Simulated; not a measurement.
System: GdSe, space group P6_3mc (No. 186) (cell built by us, not taken from a database).

Starting cell:
```
CELL_PARAMETERS angstrom
4.33149 0.00000 0.00000
-2.16574 3.75118 0.00000
0.00000 0.00000 8.35150
ATOMIC_POSITIONS crystal
Gd 0.66667 0.33333 0.98181
Gd 0.33333 0.66667 0.48181
Se 0.66667 0.33333 0.64339
Se 0.33333 0.66667 0.14339
```

Input of one of the runs behind the figure:
```
crystal:
  lattice:
    - [4.331485586, 0.0, 0.0]
    - [-2.165742793, 3.7511765536, 0.0]
    - [0.0, 0.0, 8.3514958233]
  atoms:
    - { symbol: Gd, position: [0.6666666667, 0.3333333333, -0.0181866536], spin: 7.0 }
    - { symbol: Gd, position: [0.3333333333, 0.6666666667, 0.4818133464], spin: -7.0 }
    - { symbol: Se, position: [0.6666666667, 0.3333333333, 0.6433866536] }
    - { symbol: Se, position: [0.3333333333, 0.6666666667, 0.1433866536] }
basis:
  ecutwfc: 420
  ecutrho_ratio: 4
kpoints:
  mp_grid: { grid: [10, 10, 6] }
hamiltonian:
  xc: pbe
scf:
  occupations: { method: gaussian, width: 0.05 }
output:
  forces: true
  stress: true
  eigenvalues: true
  populations: true
  write_density: true
  write_potential: true
  elf: true
  volumetric_format: npy
magnetization:
  spin_polarized: true
```

Run as:
```bash
dft run input.yaml --threads 2 --pin off --max-ram 2662MiB --backend cpu --events-out ev --progress --plain --runs-dir out
```

Computed with an electronic-structure code: plane-wave density functional theory, PAW datasets, Gaussian smearing 0.05 eV: magnetic starts at the geometry given; energies counted from the first row's state on a like mesh; signs (u up, d down) over the magnetic atoms in order. Level: PBE, collinear spin.

| setting | value |
| --- | --- |
| PAW set | soft_2 |
| wave cutoff | 420 eV |
| k mesh of first row | 10×10×6 |

Key: 1 = ferromagnetic (signs uu); 2 = antiferromagnetic in the cell (signs ud).

Describe the result: the energy relative to the first start of each magnetic start.

Among these starts the lowest is no. 1; no. 2 is 15.26 meV/atom higher. The largest moment, in μB, is 7.009 for no. 1 and 6.893 for no. 2. The pressure, in GPa, is 0.0 for no. 1 and 0.1 for no. 2. The gap on the k mesh, in eV, is 0.000 for no. 1 and 0.065 for no. 2.

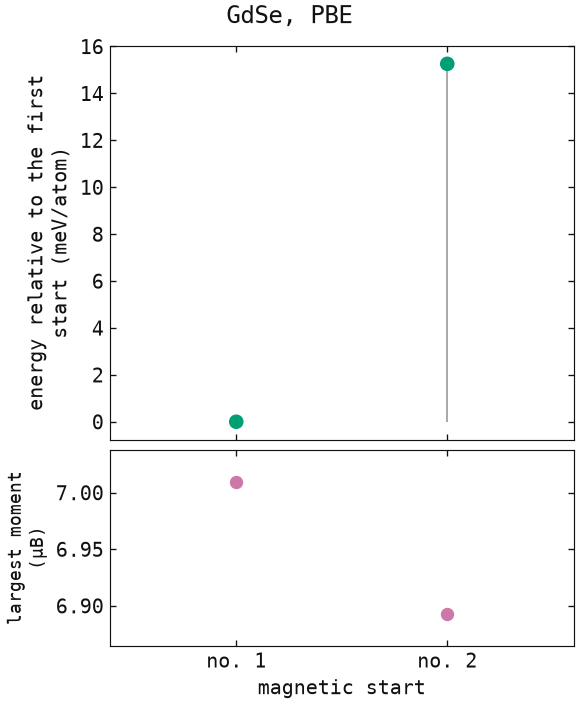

Wall time of the runs with 4 atoms in the input, where recorded: PBE single point, 1.7 min; PBE cell relaxation, 10 min. They ran on 2 threads of Arm Neoverse V2. This isn't a like-for-like benchmark. The hosts were shared, so the times are rough. The program was a development build.
